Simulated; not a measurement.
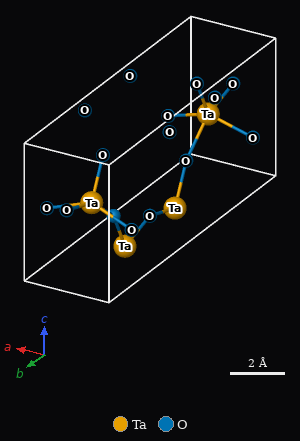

Phonons of solid Ta2O5 (a generated structure), at the zone centre. Style: ball-and-stick. Shown: the conventional cell (2 times the calculation's cell), from a free direction. Lengths and directions refer to the drawn axes.

Level of theory: DFT PBE, scalar-relativistic, plane waves, PAW.

Input
```yaml
crystal:
  lattice:
    - [3.6603487361, 0.0, 0.0]
    - [0.0, 6.2125481834, 2.869172605]
    - [0.0, -6.2125481834, 2.869172605]
  atoms:
    - { symbol: Ta, position: [0.5, 0.3408355578, 0.6415525969] }
    - { symbol: Ta, position: [0.5, 0.6415525969, 0.3408355578] }
    - { symbol: O, position: [0.0, 0.460835278, 0.7330920121] }
    - { symbol: O, position: [0.5, 0.4085331648, 0.4085331648] }
    - { symbol: O, position: [0.5, 0.4263272468, -0.0093789799] }
    - { symbol: O, position: [0.5, -0.0093789799, 0.4263272468] }
    - { symbol: O, position: [0.0, 0.7330920121, 0.460835278] }
basis:
  ecutwfc: 420
kpoints:
  mp_grid: { grid: [6, 6, 6] }
hamiltonian:
  xc: pbe
scf:
  occupations: { method: fixed }
output:
  eigenvalues: true
phonons:
  method: dfpt
  dielectric: true
  rigid_motions: translations
  eigenvectors: true
  qmesh: [2, 1, 1]
  temperatures: { t_max: 1000, t_step: 100 }
  qpath:
    path:
      - [[0.0, 0.0, 0.0], [0.0, 0.5, -0.5], [0.0, 0.30332291, -0.69667709]]
      - [[0.0, -0.30332291, -0.30332291], [0.0, 0.0, 0.0], [-0.5, 0.0, 0.0], [-0.5, -0.30332291, -0.30332291]]
      - [[-0.5, 0.30332291, -0.69667709], [-0.5, 0.5, -0.5], [0.0, 0.5, -0.5]]
      - [[0.0, 0.0, 0.0], [0.0, 0.0, -0.5], [-0.5, 0.0, -0.5], [-0.5, 0.0, 0.0], [-0.5, 0.5, -0.5]]
    npoints: 8
```

Launched with:
```bash
dft run input.yaml --threads 1 --pin off --max-ram 2560MiB --backend cpu --events-out ev --progress --plain --runs-dir out
```

Frequencies are those without the non-analytic (LO–TO) term.

**Give the spectrum at this point.**

The calculation's cell holds 7 atoms, so there are 18 optical modes, in 18 levels. The optical modes span 3A₂ + 6A₁ + 6B₂ + 3B₁. No level is unstable.

| level | symmetry | frequency (cm⁻¹) | activity |
| --- | --- | --- | --- |
| 1 | A₂ | 85 | Raman-active |
| 2 | A₁ | 87 | infrared- and Raman-active |
| 3 | B₂ | 139 | infrared- and Raman-active |
| 4 | A₂ | 234 | Raman-active |
| 5 | B₂ | 249 | infrared- and Raman-active |
| 6 | B₁ | 254 | infrared- and Raman-active |
| 7 | A₁ | 258 | infrared- and Raman-active |
| 8 | B₁ | 300 | infrared- and Raman-active |
| 9 | A₁ | 326 | infrared- and Raman-active |
| 10 | B₂ | 356 | infrared- and Raman-active |
| 11 | A₁ | 360 | infrared- and Raman-active |
| 12 | B₂ | 398 | infrared- and Raman-active |
| 13 | A₁ | 412 | infrared- and Raman-active |
| 14 | A₂ | 584 | Raman-active |
| 15 | B₁ | 596 | infrared- and Raman-active |
| 16 | B₂ | 646 | infrared- and Raman-active |
| 17 | A₁ | 757 | infrared- and Raman-active |
| 18 | B₂ | 962 | infrared- and Raman-active |

The displacement patterns, 6 of the levels:

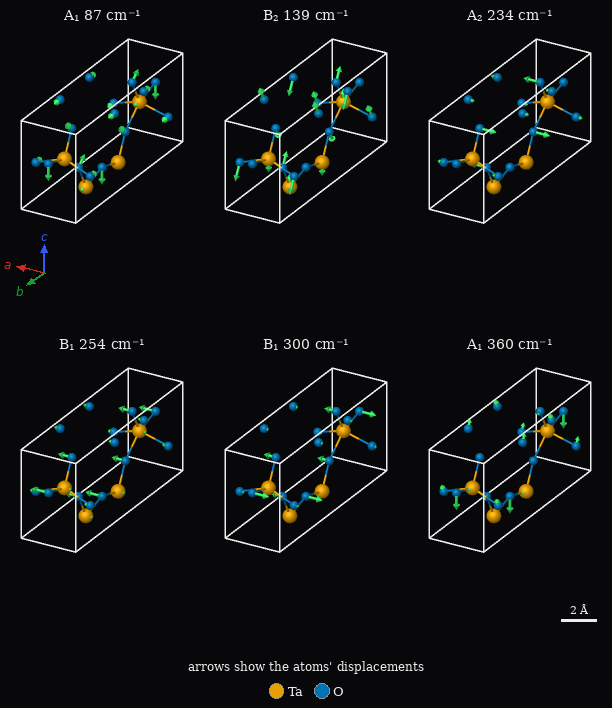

Time and hardware: the PBE phonon run behind this took 24 min of wall time on one thread of Arm Neoverse V2, with a peak memory of 2.1 GiB. The host was shared with other jobs. The program was a development build.
